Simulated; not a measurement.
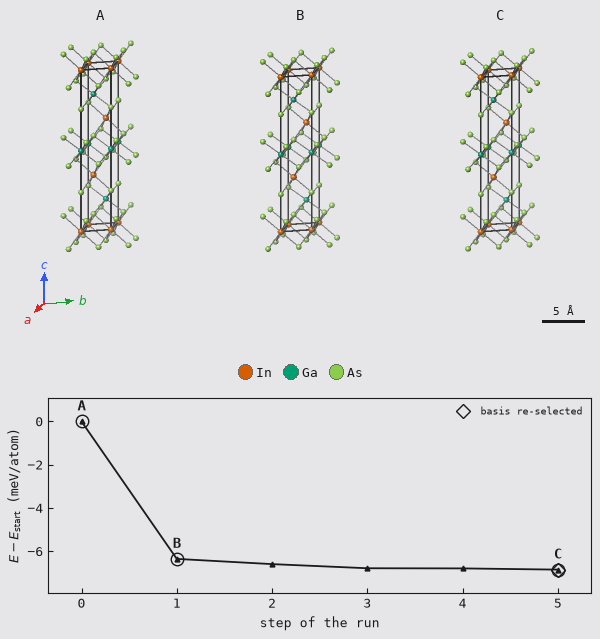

Frames of a relaxation of a crystal of InGaAs₂ (built on the LiGaO2-166 type type), marked on the history of the run. A ball-and-stick model of the conventional cell (3 times the calculation's cell), seen slightly off an axis. Lengths and directions refer to the drawn axes.

These are results of DFT, r2SCAN+rVV10, plane waves, PAW, not measurements. Set-up: plane-wave cutoff 500 eV; k-point mesh 8 × 8 × 8; occupations fermi dirac; smearing width 0.03 eV; no spin polarisation; cell and atoms relaxed; force threshold 0.01 eV/Å; at most 120 steps.

Question: Describe the path.

Answer: The largest moves relative to the cell, 0.011 Å, are those of As atoms. Ga and In stay in place. Cell: a = b 3.773 → 3.864 Å (+2.4 %), c 20.033 → 19.158 Å (−4.4 %). Volume +0.3 %. Near-neighbour distances that change, for instance: As–In 2.841 → 2.825 Å, As–Ga 2.653 → 2.665 Å. Among the angles between lasting bonds that change: As–In–As 83.2° → 86.3°, As–In–As 96.8° → 93.7°, In–As–In 83.2° → 86.3°. The space group stays R-3m (No. 166). Over 4 accepted moves (5 points after the start) the energy falls by 6.8 meV per atom. Largest force component: 0.0053 eV/Å at the start, under 0.0001 eV/Å at the end. The pressure goes from 0.20 to 0.01 GPa. At 1 point the geometry stayed and the basis and grid were re-selected for the new cell (energy shift of 0.1 meV per atom at most each time). The run took 3.8 min on 2 threads of Intel(R) Xeon(R) Processor @ 2.50GHz (Skylake/Cascade Lake), on a shared host, peak memory 0.86 GiB. Energy changes below include the shifts from bases selected anew. From step 0 to 1: volume +0.6 %, energy −6.4 meV per atom. From step 1 to 5: As atoms move most (0.02 Å), volume −0.3 %, energy −0.5 meV per atom.

| step | E − E(0), meV/atom | largest force component, eV/Å | pressure, GPa | volume, Å³/atom | note |
| --- | --- | --- | --- | --- | --- |
| 0 | 0.00 | 0.0053 | 0.20 | 20.577 |  |
| 1 | -6.35 | 0.0932 | -0.26 | 20.709 |  |
| 2 | -6.59 | 0.0524 | 0.38 | 20.545 |  |
| 3 | -6.78 | 0.0005 | -0.06 | 20.656 |  |
| 4 | -6.79 | 0.0001 | 0.00 | 20.638 |  |
| 5 | -6.85 | 0.0001 | 0.01 | 20.638 | same geometry, new basis |
